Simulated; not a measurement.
## Ti: a changed input and its effect

System: Ti (Fm-3m, 1 atom in the cell).
Method of run 1: DFT, LDA, all-electron LAPW, scalar-relativistic, no spin polarisation.

Its volume is 0.76 times that of the source entry. Text and figures count atoms from 1; the logs count them from 0 in places.

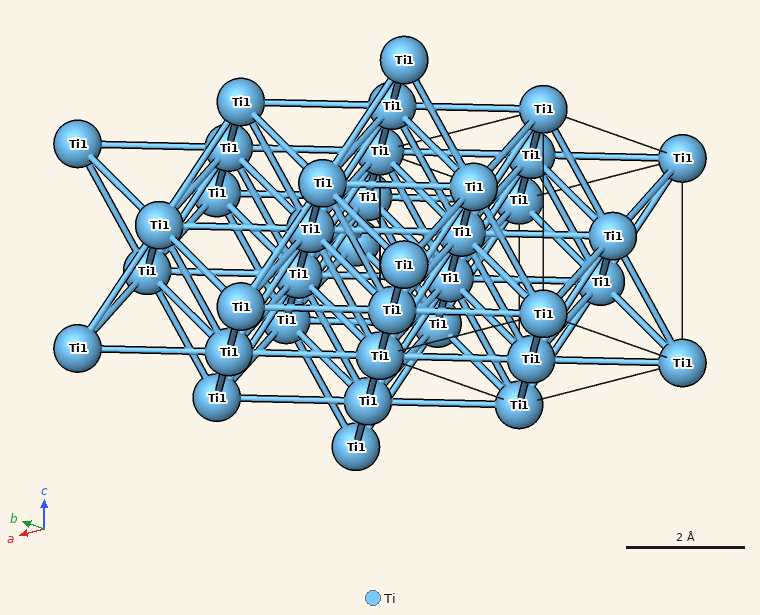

**Figure 1.** The structure (ball-and-stick view of the cell 4 times as large as that of the calculation, set on its symmetry axes, repeated 2 × 2 × 1, seen at an oblique angle; atoms are numbered from 1 in the order of the input). An atom can appear more than once, as a periodic image. Near neighbours in the periodic cell (some may lie outside the picture): Ti has 12 Ti at 2.58 Å.

The input, run 1:
```yaml
crystal:
  lattice:
    - [0.0, 1.8272993631, 1.8272993631]
    - [1.8272993631, 0.0, 1.8272993631]
    - [1.8272993631, 1.8272993631, 0.0]
  atoms:
    - { symbol: Ti, position: [0.0, 0.0, 0.0] }
kpoints:
  mp_grid: { grid: [18, 18, 18] }
scf:
  occupations: { method: fermi_dirac, width: 0.1 }
hamiltonian:
  xc: lda
  pseudopotentials: { kind: all_electron, lapw: { basis_error: 0.001 } }
output:
  forces: true
  stress: true
  eigenvalues: true
  populations: true
```

Launched with:
```bash
dft run input.yaml --threads 1 --pin off --max-ram 2048MiB --backend cpu --events-out ev --progress --plain --runs-dir out
```

Hardware: 1 thread of Arm Neoverse V1, 112 GiB of memory available, shared host.

Output, shortened to warnings, some set-up lines, iterations and results (run 1):
```
Basis set: ecut = 278.184912252522 eV, 137 PW (Γ), exchange–correlation at level 2
Symmetry: 48 space group operations
k-points: 195 of 5832
Initial density: superposition of atomic densities (chi_scale 0.1, normalization cell)
[...]
SCF iter   1: F=—  HF=-23183.621916 eV  |F-HF|=—  |Δ(HF+E_count)|=         —  Δρ=2.08e-2  dr2=2.70e-2  ethr=2.20e-4  ⟨swp⟩=3.0  Hψ=14806  notcnv=0
SCF iter   2: F=—  HF=-23183.528433 eV  |F-HF|=—  |Δ(HF+E_count)|=   9.35e-2  Δρ=4.34e-3  dr2=9.88e-4  ethr=8.20e-6  ⟨swp⟩=2.0  Hψ=10479  notcnv=0
SCF iter   3: F=—  HF=-23183.526667 eV  |F-HF|=—  |Δ(HF+E_count)|=   1.77e-3  Δρ=2.89e-3  dr2=4.54e-4  ethr=8.20e-6  ⟨swp⟩=2.0  Hψ=5765  notcnv=0
SCF iter   4: F=—  HF=-23183.526566 eV  |F-HF|=—  |Δ(HF+E_count)|=   1.00e-4  Δρ=4.34e-4  dr2=1.01e-5  ethr=3.78e-6  ⟨swp⟩=2.0  Hψ=5762  notcnv=0
SCF iter   5: F=-23183.526565 eV  HF=-23183.526565 eV  |F-HF|=2.95e-9  |Δ(HF+E_count)|=   1.12e-6  Δρ=3.48e-5  dr2=6.62e-8  ethr=8.45e-8  ⟨swp⟩=2.0  Hψ=5762  notcnv=0
SCF 1 converged in 5 iterations: F = -23183.526565 eV  dr2 = 6.62e-8
SCF converged after 5 iterations
Free energy (F): -23183.526565 eV
Harris-Foulkes:  -23183.526565 eV  (|F-HF|=2.95e-9)
Internal energy: -23183.490732 eV  (E = F + TS)
E sigma→0 (E₀):  -23183.508649 eV
Entropy (-TS):   -0.035833 eV (-35.833 meV/atom)
Fermi energy:    20.066532 eV
--- Per-component energies (eV) ---
  E_band       = -69.836127
  E_kinetic    = 23406.142557
  E_xc         = -1102.348445
  E_electrostatic = -45487.284844  (all electrons and nuclei)
  E_smearing   = -0.035833  (= −TS)
  E_closure    = 0.000000  (closes the sum)
  E_atoms      = -23176.557099  (free atoms, spherical and without spin; not in F)
  Σ components = -23183.526565   (vs F -23183.526565, Δ=0.00e0)
  Basis errors (estimates in eV, not in F): energy 1.1e-4 per atom: plane waves 1.0e-4 (5.1e-5 summed), levels above the bands 1.3e-51, relativity 5.8e-9, radial functions 1.0e-5, core shells 6.9e-7; eigenvalues (radial functions only) 7.3e-7; not estimated: angular momenta, meshes, grids; target …
--- Forces (eV/Å), atoms counted from 1 ---
  atom   1  Ti     0.00000000    -0.00000000    -0.00000000
  max |Σ_I F_I| component: 3.78e-31 eV/Å
--- Stress (GPa, compression-positive) ---
       51.736424       0.000000       0.000000
        0.000000      51.736424       0.000000
        0.000000       0.000000      51.736424
  P = ⅓ Tr σ = 51.7364 GPa (517.364 kbar)
--- Löwdin populations: 1 site ---
  site symbol       q [e]
     0     Ti     21.9359
  spilling = 0.002916 (of n_electrons = 22.000000)
```

For run 2 the input was changed thus:
```diff
+  mixing: { algorithm: anderson, beta: 0.1 }
+  dispersion: d3bjatm
+  hubbard: { sites: [{ species: Ti, l: d, u_eff: 3.0 }], double_counting: amf }
```

Predict how the results change.

The total energies belong to different models, so their difference says nothing on which is more stable or more accurate. The pressure goes from 51.74 to 43.29 GPa. The SCF takes 9 iterations against 5. On the same kind of shared host run 2 took about 1.8 times as long.

Output, shortened to warnings, some set-up lines, iterations and results (run 2):
```
Warning: the engine holds no damping parameters fitted to this dispersion correction and functional, so the run takes those fitted to pbe (hamiltonian.dispersion, under Limitations)
Basis set: ecut = 278.184912252522 eV, 137 PW (Γ), exchange–correlation at level 2
Symmetry: 48 space group operations
k-points: 195 of 5832
Initial density: superposition of atomic densities (chi_scale 0.1, normalization cell)
[...]
SCF iter   1: F=—  HF=-23184.379055 eV  |F-HF|=—  |Δ(HF+E_count)|=         —  Δρ=2.08e-2  dr2=2.70e-2  ethr=2.20e-4  ⟨swp⟩=3.0  Hψ=14806  notcnv=0
SCF iter   2: F=—  HF=-23184.342525 eV  |F-HF|=—  |Δ(HF+E_count)|=   3.65e-2  Δρ=1.74e-2  dr2=1.86e-2  ethr=2.20e-4  ⟨swp⟩=2.0  Hψ=5753  notcnv=0  κ⁻¹=1.0e0(r=1)
SCF iter   3: F=—  HF=-23184.291147 eV  |F-HF|=—  |Δ(HF+E_count)|=   5.14e-2  Δρ=3.23e-3  dr2=5.98e-4  ethr=4.97e-6  ⟨swp⟩=2.0  Hψ=10477  notcnv=0  κ⁻¹=2.5e-5(r=2)
SCF iter   4: F=—  HF=-23184.289774 eV  |F-HF|=—  |Δ(HF+E_count)|=   1.37e-3  Δρ=1.36e-3  dr2=1.16e-4  ethr=4.97e-6  ⟨swp⟩=3.0  Hψ=6173  notcnv=0  κ⁻¹=4.8e-8(r=3)
SCF iter   5: F=—  HF=-23184.288568 eV  |F-HF|=—  |Δ(HF+E_count)|=   1.21e-3  Δρ=8.43e-4  dr2=6.07e-5  ethr=9.69e-7  ⟨swp⟩=3.0  Hψ=6257  notcnv=0  κ⁻¹=2.6e-8(r=4)
SCF iter   6: F=—  HF=-23184.288334 eV  |F-HF|=—  |Δ(HF+E_count)|=   2.35e-4  Δρ=2.27e-4  dr2=3.70e-6  ethr=5.06e-7  ⟨swp⟩=2.7  Hψ=5950  notcnv=0  κ⁻¹=6.0e-9(r=5)
SCF iter   7: F=—  HF=-23184.288315 eV  |F-HF|=—  |Δ(HF+E_count)|=   1.85e-5  Δρ=1.28e-4  dr2=1.51e-6  ethr=3.09e-8  ⟨swp⟩=3.0  Hψ=6190  notcnv=0  κ⁻¹=1.6e-9(r=6)
SCF iter   8: F=—  HF=-23184.288313 eV  |F-HF|=—  |Δ(HF+E_count)|=   2.54e-6  Δρ=8.72e-6  dr2=6.01e-9  ethr=1.26e-8  ⟨swp⟩=2.2  Hψ=5806  notcnv=0  κ⁻¹=3.9e-12(r=7)
SCF iter   9: F=-23184.288313 eV  HF=-23184.288313 eV  |F-HF|=6.00e-9  |Δ(HF+E_count)|=   4.09e-8  Δρ=2.99e-6  dr2=7.45e-10  ethr=5.01e-11  ⟨swp⟩=3.0  Hψ=6249  notcnv=0
SCF 1 converged in 9 iterations: F = -23184.288313 eV  dr2 = 7.45e-10
SCF converged after 9 iterations
Stability not checked: this state was not tested for a lower state beside it, because the mixer in use, unlike msr1, does not test its closes by its own steps (another_mixer; see scf.mixing.algorithm and scf.lower_state_search)
Free energy (F): -23184.288313 eV
Harris-Foulkes:  -23184.288313 eV  (|F-HF|=6.00e-9)
Internal energy: -23184.252741 eV  (E = F + TS)
E sigma→0 (E₀):  -23184.270527 eV
Entropy (-TS):   -0.035571 eV (-35.571 meV/atom)
Fermi energy:    20.048653 eV
--- Per-component energies (eV) ---
  E_band       = -69.848931
  E_kinetic    = 23406.207293
  E_xc         = -1102.348689
  E_hubbard    = -0.005572  (on-site DFT+U / exact-exchange correction)
  E_vhub       = -0.011122  (the Hubbard potential's part of the band-sum identity)
  E_electrostatic = -45487.348635  (all electrons and nuclei)
  E_disp       = -0.757139  (pairwise vdW)
  E_smearing   = -0.035571  (= −TS)
  E_closure    = 0.000000  (closes the sum)
  E_atoms      = -23176.557099  (free atoms, spherical and without spin; not in F)
  Σ components = -23184.288313   (vs F -23184.288313, Δ=0.00e0)
  Basis errors (estimates in eV, not in F): energy 1.1e-4 per atom: plane waves 1.0e-4 (5.1e-5 summed), levels above the bands 1.1e-51, relativity 5.9e-9, radial functions 1.2e-5, core shells 6.9e-7; eigenvalues (radial functions only) 7.3e-7; not estimated: angular momenta, meshes, grids; target …
DFT+U double counting: amf (around mean field; hamiltonian.hubbard.double_counting)
--- Forces (eV/Å), atoms counted from 1 ---
  atom   1  Ti     0.00000000    -0.00000000     0.00000000
  max |Σ_I F_I| component: 1.81e-31 eV/Å
--- Stress (GPa, compression-positive) ---
       43.294900       0.000000       0.000000
        0.000000      43.294900      -0.000000
        0.000000      -0.000000      43.294900
  P = ⅓ Tr σ = 43.2949 GPa (432.949 kbar)
Occupation matrices written to [file]
--- Löwdin populations: 1 site ---
  site symbol       q [e]
     0     Ti     21.9360
  spilling = 0.002909 (of n_electrons = 22.000000)
```

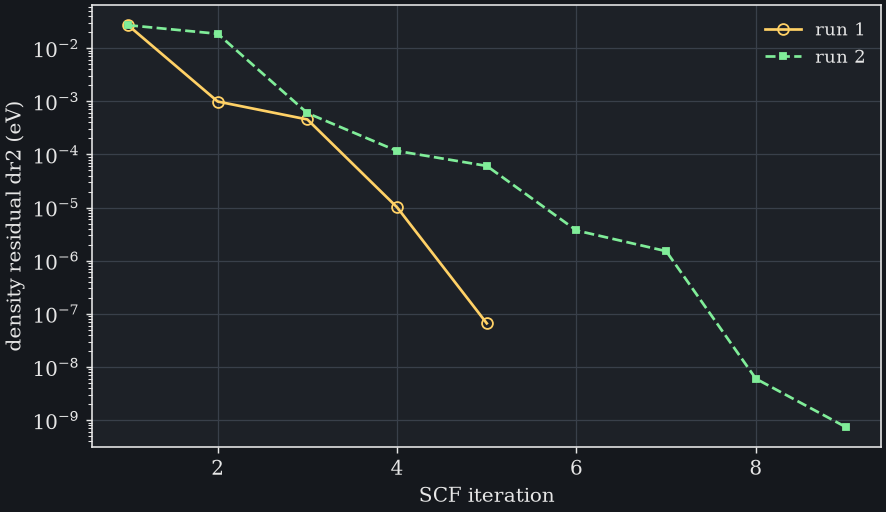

**Figure 2.** Convergence of the two runs: density residual dr2 against the SCF iteration. Run 1 takes 5 iterations in all, and run 2 takes 9.

The two runs side by side:

| quantity | run 1 | run 2 |
| --- | --- | --- |
| outcome | converged | converged |
| free energy per atom (eV) | −23183.5266 | −23184.2883 |
| energy per atom, smearing taken to zero (eV) | −23183.5086 | −23184.2705 |
| pressure (GPa) | 51.74 | 43.29 |
| largest force (eV/Å) | 0.000 | 0.000 |
| SCF iterations | 5 | 9 |
| irreducible k-points | 195 | 195 |
| plane waves at Γ | 137 | 137 |
| wall time (shared host) | 9.7 s | 18 s |

For run 1: The cell is under a pressure of 52 GPa at this level, so it is not at its equilibrium volume. For run 2: Warnings: the dispersion correction has no parameters fitted for this combination and takes those fitted for PBE. The cell is under a pressure of 43 GPa at this level, so it is not at its equilibrium volume.
